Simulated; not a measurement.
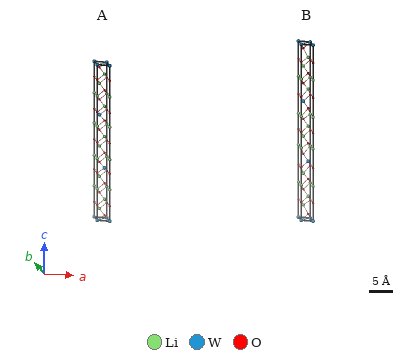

Two geometries of solid Li$_{4}$WO$_{5}$ (built on the K4NaCl5-166 type type), drawn at one scale. One is the start of a relaxation, the other its converged end. The picture is a ball-and-stick view of the conventional cell (3 times the calculation's cell), seen slightly off an axis. Lengths and directions refer to the drawn axes.

Method: DFT, PBEsol, plane waves, PAW. Set-up: plane-wave cutoff 420 eV; k-point mesh 8 × 8 × 8; occupations fermi dirac; smearing width 0.03 eV; no spin polarisation; cell and atoms relaxed; force threshold 0.01 eV/Å; at most 120 steps.

Q: Which of the two is the end point?

A: Structure B is the relaxed one. The energy falls by 2.569 eV per cell of the calculation in 10 accepted moves (13 points after the start). Largest force component: 4 eV/Å at the start, 0.0013 eV/Å at the end. The pressure goes from 13.45 to 0.03 GPa. The SCF was repeated 3 times at an unchanged geometry on a basis and grid sized afresh for the cell, which shifted the energy by 66.4 meV per cell of the calculation at most. The largest moves relative to the cell, 0.56 Å, are those of Li atoms. Largest moves by element: Li 0.56 Å, O 0.19 Å. W stays in place. Cell: a = b 2.911 → 2.752 Å (−5.5 %), c 35.880 → 40.595 Å (+13.1 %). Volume +1.1 %. Some distances before and after: Li–W 2.821 → 3.502 Å, Li–O 2.091 → 2.384 Å, Li–O 2.086 → 1.873 Å, W–W 2.911 → 2.752 Å. Bond angles that change, for instance: Li–O–Li 88.2° → 70.5°, O–Li–O 88.2° → 70.5°, O–Li–O 179.8° → 163.8°. The space group stays R-3m (No. 166).

Run time: the PBEsol relaxation behind this (10 atoms in its input) needed 64 s on 4 threads of Intel Xeon at 2.7 GHz, with a peak memory of 0.58 GiB. The command was `dft run input.yaml --threads 4 --pin off --max-ram 4608MiB --backend cpu --events-out ev --progress --plain --runs-dir out`. The host was shared, and the program was a development build.
